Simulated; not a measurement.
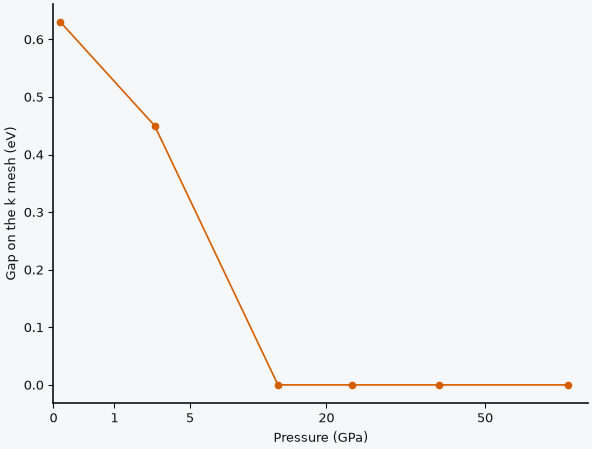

Smallest gap on the k mesh (the pressure axis goes as the square root).

System: zincblende PbS, space group F-43m, 2 atoms in the primitive cell; at the first point, cubic a = 6.543 Å, relaxed at zero pressure beforehand. The cell is squeezed uniformly and kept in this structure, whether or not it stays the stable one. Computed with an electronic-structure code: PBEsol, all-electron LAPW, no spin polarisation, no spin-orbit coupling, 12×12×12 k mesh.

Question: How does the gap change along the series?

Answer: The gap falls from 0.63 eV at 0 GPa to 0.45 eV at 2.8 GPa and closes on the mesh between 2.8 GPa and 14 GPa.

```csv
pressure,gap (eV),V/V0
0 GPa,0.63,1.00
2.8 GPa,0.45,0.94
14 GPa,none,0.80
24 GPa,none,0.72
40 GPa,none,0.64
71 GPa,none,0.55
```

The usual form of PbS is rocksalt. Spin-orbit coupling is left out, which matters for Pb.

Timing: 6 timed runs behind this (inputs of 2 atoms) needed 42 to 63 s of wall time each (median 52 s), on one thread of Arm Neoverse V1. The hosts were shared with other jobs. The program was a development build.
